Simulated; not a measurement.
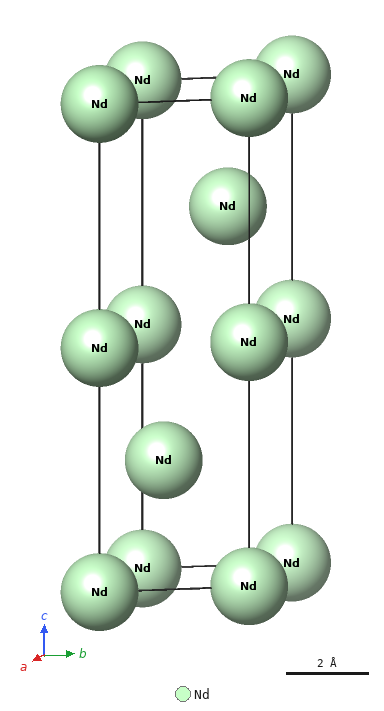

A spheres-only rendering, viewed slightly off an axis. The box is the conventional unit cell; atoms on or close to its faces, edges and corners are drawn wherever they repeat.

Cell constants: a = 3.774 Å, b = 3.774 Å, c = 12.115 Å, α = 90.00°, β = 90.00°, γ = 120.00°.

Give the number of atoms in the outlined cell.

4 (neodymium), counting shared atoms by their share.

State the space group and its number.

P6_3/mmc (No. 194), with Nd on 2a and Nd on 2d.

Structure type?

Double hexagonal close-packed (α-La type).

The model was built from a structure as deposited in the Crystallography Open Database. Earlier steps of the study may have refined or changed the cell and positions. It was run through an electronic-structure code as a DFT input.
